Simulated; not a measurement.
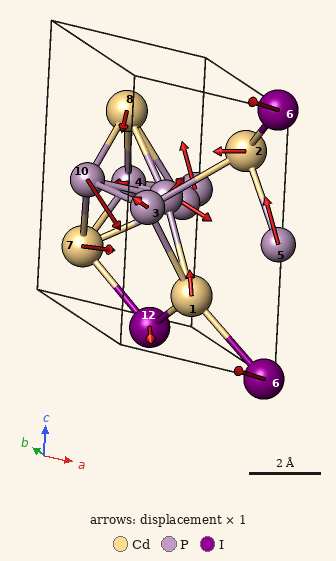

This is a relaxation of solid Cd₂P₃I (built on the Mg2Ni3P-166 type type). The starting structure is drawn; red arrows show the displacements (the part carried along by the change of the cell is left out), at their true length.

The picture is a ball-and-stick view of the cell of the calculation, reduced to other axes, seen slightly off an axis. Lengths and directions refer to the drawn axes.

Case: shaken.

Theory: DFT, PBEsol, plane waves, PAW. Set-up: plane-wave cutoff 420 eV; k-point mesh 4 × 4 × 2; occupations fermi dirac; smearing width 0.05 eV; no spin polarisation; cell and atoms relaxed; force threshold 0.01 eV/Å; at most 120 steps.

Q: What happened in the run?

A: The largest move relative to the cell is that of a P atom, 1.91 Å along [2 0 −1]. Largest moves by element: P 1.91 Å, I 1.75 Å, Cd 1.22 Å. The drawn cell changes as follows: a 4.728 → 4.640 Å (−1.9 %), b 7.952 → 8.493 Å (+6.8 %), c 8.143 → 8.682 Å (+6.6 %), α 99.6° → 91.9°, β 106.1° → 112.7°, γ 90.7° → 83.8°; the volume changes by +8.4 %. Some distances before and after: Cd–I 5.375 → 3.026 Å, Cd–P 3.360 → 5.489 Å, Cd–P 3.037 → 5.163 Å, Cd–I 3.223 → 5.212 Å. New near contacts form: Cd–I (5.38 → 3.03 Å). Near contacts open: Cd–I (2.92 → 4.26 Å), Cd–I (3.22 → 5.21 Å), P–P (2.09 → 3.64 Å), P–P (2.13 → 3.64 Å). Among the angles between lasting bonds that change: P–P–P 62.5° → 125.2°, Cd–P–Cd 96.3° → 155.1°, P–Cd–P 101.9° → 159.9°. The space group stays P1 (No. 1). After 44 accepted moves (48 points after the start) the energy has fallen by 5.776 eV per cell of the calculation. The largest force component goes from 4 to 0.0076 eV/Å. The pressure goes from 2.83 to 0.00 GPa. The line search rejected the trial steps at points 33, 41 of the run, counted from 0. At 2 points the geometry stayed and the basis and grid were re-selected for the new cell (energy shift of 26.5 meV per cell of the calculation at most each time).

The PBEsol relaxation behind this (12 atoms in its input) needed 2.9 min (wall time) on one NVIDIA H100 GPU, with 2 threads of AMD EPYC 7R13 (Zen 3). The host was shared with other jobs. The program was a development build.
